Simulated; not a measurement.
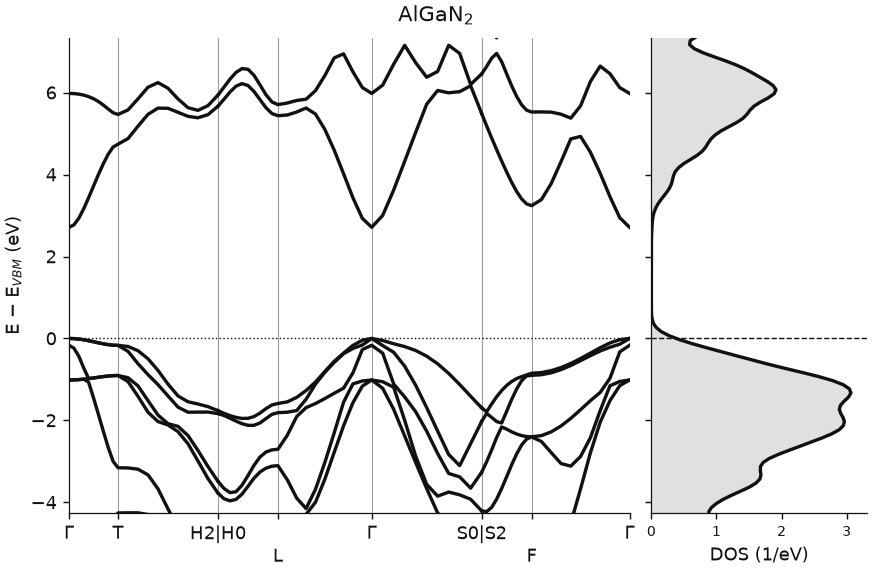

Band structure and density of states. Energies are counted from the top of the valence band. The DOS curve is built from the levels of the k mesh with Gaussians 0.55 eV wide, which also blur the band edges; ripples of that width can come from the mesh.

Input of the run:

```
crystal:
  lattice:
    - [1.5677238945, 0.9051258125, 5.1201613487]
    - [-1.5677238945, 0.9051258125, 5.1201613487]
    - [0.0, -1.810251625, 5.1201613487]
  atoms:
    - { symbol: Al, position: [1.0002576468, 0.0002576468, 0.0002576468] }
    - { symbol: Ga, position: [0.4997971944, 0.4997971944, 0.4997971944] }
    - { symbol: "N", position: [0.3723428201, 0.3723428201, 0.3723428201] }
    - { symbol: "N", position: [0.8776023387, 0.8776023387, 0.8776023387] }
kpoints:
  mp_grid: { grid: [10, 10, 10] }
  band_path:
    path:
      - [[0.0, 0.0, 0.0], [-0.5, -0.5, -0.5], [-0.5, -0.187500028075, -0.812499971925]]
      - [[-0.187500028075, 0.187500028075, -0.5], [0.0, 0.0, -0.5], [0.0, 0.0, 0.0], [0.0, 0.343750014038, -0.343750014038]]
      - [[-0.343750014038, 0.0, -0.656249985962], [-0.5, 0.0, -0.5], [0.0, 0.0, 0.0]]
    npoints: 10
hamiltonian:
  xc: pbe
scf:
  occupations: { method: fermi_dirac, width: 0.02 }
  n_extra_bands: 5
output:
  forces: true
  stress: true
  eigenvalues: true
```

System: AlGaN$_{2}$ (ordered alloy on zincblende lattice), space group R3m (No. 160), 4 atoms in the primitive cell, relaxed with r2SCAN.

Method: PBE, built-in PAW set, no spin polarisation, no spin-orbit coupling, 10×10×10 k mesh, 420 eV cutoff.

What does the band structure say about the gap?

The material is gapped. The gap along this path is 2.71 eV and direct: both edges lie at Γ.

How much do the top valence band and the lowest conduction band disperse along the path?

The top valence band spans 2.0 eV and the lowest conduction band 3.5 eV.

How many bands meet at the valence-band top?

Two bands meet at the valence-band top at Γ: it is doubly degenerate (spin aside). The next level lies only 0.17 eV lower.

What are the direct gaps at F, Γ and L?

The direct gaps are 4.09 eV at F, 2.71 eV at Γ and 7.02 eV at L.

LDA, GGA and most meta-GGA functionals understate gaps. The cell is at 5 GPa in this functional. The cell was built by a generator and needn't be a form met in nature. In reduced coordinates of the cell that was run, L is (0.5, 0, 0) and F is (0.5, 0.5, 0).

The PBE band structure behind this (4 atoms in its input) took 8.4 s of wall time on 2 threads (processor not recorded). The program was a development build.
